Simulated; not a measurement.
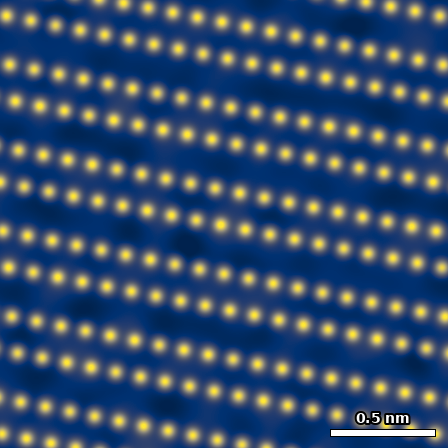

Z-contrast image of Ru (Cmcm, No. 63) along [102]. The image is simulated as a sum over atoms of Z^1.8, blurred by a 0.60 Å probe (no channelling). The probe carries 25 % of its weight in a tail 2.5 times as wide. The speckle of an amorphous layer was added. Model: the geometry relaxed with DFT, PBE, plane waves (420 eV) with PAW, scalar-relativistic; the starting structure was generated, so it need not be a known form of this composition.

Q: Describe what the image shows.

A: The columns repeat on a rectangular net of 1.22 × 4.00 Å (plane group p2mg). All columns are alike (Ru). The shortest distance between visible columns is 1.22 Å in projection. Along the beam the structure repeats every 6.06 Å (by the cell; the image doesn't show it).

Run time: the PBE relaxation behind this (2 atoms in its input) took 7 min (wall time) on one thread of Intel Xeon Platinum 8259CL (Skylake/Cascade Lake). The host was shared, and the program was a development build.
